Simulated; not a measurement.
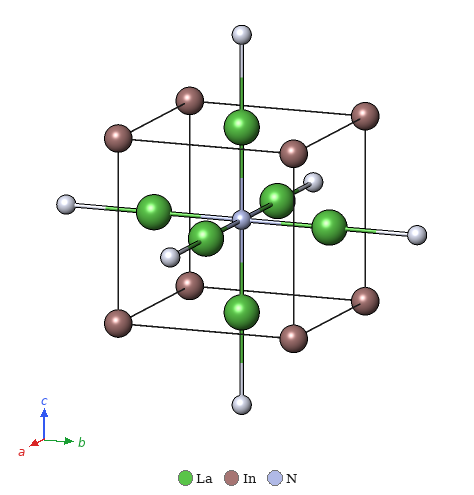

Ball-and-stick model, viewed slightly off an axis. The parallelepiped is the simulation cell. Atoms just outside the outline that bond to atoms inside are added, in fainter colours.

Input deck:
```yaml
crystal:
  lattice:
    - [5.1401961811, 0.0, 0.0]
    - [0.0, 5.1401961811, 0.0]
    - [0.0, 0.0, 5.1401961811]
  atoms:
    - { symbol: La, position: [0.0, 0.5, 0.5] }
    - { symbol: La, position: [0.5, 0.0, 0.5] }
    - { symbol: La, position: [0.5, 0.5, 0.0] }
    - { symbol: In, position: [0.0, 0.0, 0.0] }
    - { symbol: "N", position: [0.5, 0.5, 0.5] }
basis:
  ecutwfc: 500
  ecutrho_ratio: 4
kpoints:
  mp_grid: { grid: [6, 6, 6] }
  band_path:
    path:
      - [[0.0, 0.0, 0.0], [0.0, 0.5, 0.0], [0.5, 0.5, 0.0], [0.0, 0.0, 0.0], [0.5, 0.5, 0.5], [0.0, 0.5, 0.0]]
      - [[0.5, 0.5, 0.5], [0.5, 0.5, 0.0]]
    npoints: 14
hamiltonian:
  xc: r2scan
scf:
  occupations: { method: gaussian, width: 0.05 }
  n_extra_bands: 24
output:
  forces: true
  stress: true
  eigenvalues: true
  populations: true
  hubbard: { sites: [{ species: La, l: f }] }
  dos: { projected: true, de: 0.02, nscf_kmesh: { grid: [9, 9, 9] } }
  bader: true
  write_density: true
  write_potential: true
  elf: true
  volumetric_format: npy
```
Run as:
```sh
dft run input.yaml --threads 4 --pin off --max-ram 8192MiB --backend cpu --events-out ev --progress --plain --runs-dir out
```

Run with DFT r2SCAN, scalar-relativistic, plane waves, PAW and these settings: 500 eV cutoff, a 6×6×6 k-point grid, Gaussian smearing of 0.05 eV, no spin polarisation.

### Predict the Bader charges.

La +1.27 e; In -1.95 e; N -1.87 e.

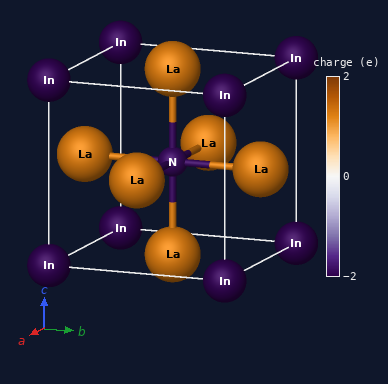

The atoms coloured by those charges.

Starting structure: a structure type known for this compound. Earlier steps of the study may have refined or changed the cell and positions. An electronic-structure calculation with the program was run on it.

Time and hardware: the r2SCAN single point behind this (5 atoms in its input) took 23 s on 4 threads of Arm Neoverse V1, with a peak memory of 0.93 GiB. The host was shared, and the program was a development build.
